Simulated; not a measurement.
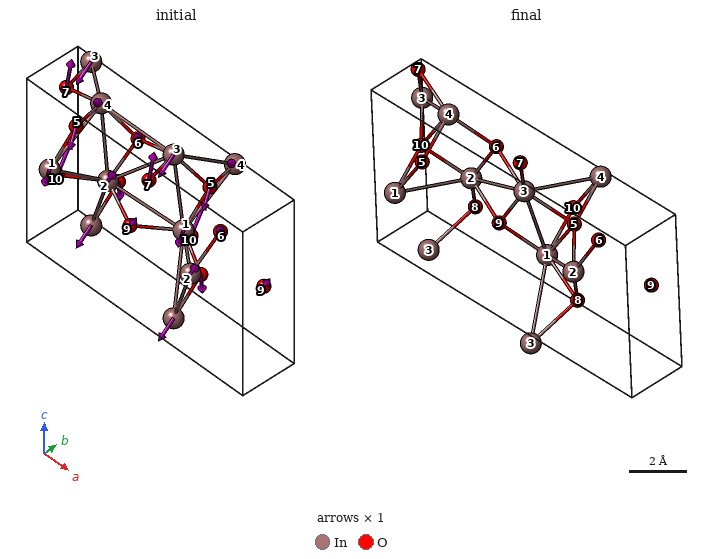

The structure of crystalline In$_{2}$O$_{3}$ (built on the Al2S3-9 type type) before (left) and after (right) a relaxation, at one scale. The purple arrows give the displacements (the part carried along by the change of the cell is left out), at their true length.

A ball-and-stick model of the conventional cell (2 times the calculation's cell), seen slightly off an axis. Lengths and directions refer to the drawn axes.

All numbers below come from an electronic-structure code, DFT, PBEsol, plane waves, PAW.

The input:
```yaml
crystal:
  lattice:
    - [4.71514741, -2.70668362, 0.0]
    - [4.71514741, 2.70668362, 0.0]
    - [-3.07093736, 0.0, 5.02128452]
  atoms:
    - { symbol: In, position: [0.98821082, 0.1805845, 0.50364539] }
    - { symbol: In, position: [0.67441087, 0.80992482, 0.49022485] }
    - { symbol: In, position: [0.1805845, 0.98821082, 0.00364539] }
    - { symbol: In, position: [0.80992482, 0.67441087, 0.99022485] }
    - { symbol: O, position: [0.11983212, 0.29715332, 0.8860467] }
    - { symbol: O, position: [0.8004175, 0.95691557, 0.87375396] }
    - { symbol: O, position: [0.45431897, 0.63520551, 0.8713731] }
    - { symbol: O, position: [0.29715332, 0.11983212, 0.3860467] }
    - { symbol: O, position: [0.95691557, 0.8004175, 0.37375396] }
    - { symbol: O, position: [0.63520551, 0.45431897, 0.3713731] }
kpoints:
  mp_grid: { grid: [6, 6, 4] }
hamiltonian:
  xc: pbesol
scf:
  occupations: { method: fermi_dirac, width: 0.03 }
relax:
  f_tol: 0.01
  cell: {}
  max_steps: 120
```

Run as
```bash
dft run input.yaml --threads 4 --pin off --max-ram 4608MiB --backend cpu --events-out ev --progress --plain --runs-dir out
```

Q: Summarise the run.

A: The run was cut off at its time limit before the relaxation converged, so the last structure is only a point on the way. The largest moves relative to the cell, 1.30 Å, are those of O7 and O10. O10 goes in a general direction near [0 1 2]. Largest moves by element: O 1.30 Å, In 1.00 Å. The drawn cell changes as follows: a 9.430 → 10.654 Å (+13.0 %), b 5.413 → 5.268 Å (−2.7 %), c 5.886 → 5.457 Å (−7.3 %), β 121.4° → 119.9°; the volume changes by +3.6 %. Near-neighbour distances that change, for instance: In1–O7 4.438 → 2.157 Å, In2–O5 3.775 → 2.157 Å, In1–O6 3.164 → 2.187 Å, In2–O7 3.110 → 2.235 Å. Among the angles between lasting bonds that change: In1–O8–In2 114.6° → 95.6°, In3–O7–In4 109.4° → 95.6°, In3–O6–In4 112.5° → 122.2°. The space group (tolerance 0.01 Å) goes from Cc (No. 9) to C2/c (No. 15). After 18 accepted moves (20 points after the start) the energy has fallen by 859 meV per atom. Largest force component: 3.6 eV/Å at the start, 0.0089 eV/Å at the end. The pressure goes from 57.39 to 0.57 GPa. The line search rejected the trial step at point 17 of the run, counted from 0. The SCF was repeated once at an unchanged geometry on a basis and grid sized afresh for the cell, which shifted the energy by 15.9 meV per atom at most.

Time and hardware: the PBEsol relaxation behind this (10 atoms in its input) was stopped at its time limit after 5.8 min of wall time on 4 threads of Intel Xeon at 2.5 GHz (Skylake/Cascade Lake), with a peak memory of 0.64 GiB. The host was shared, so the time is rough. The program was a development build.
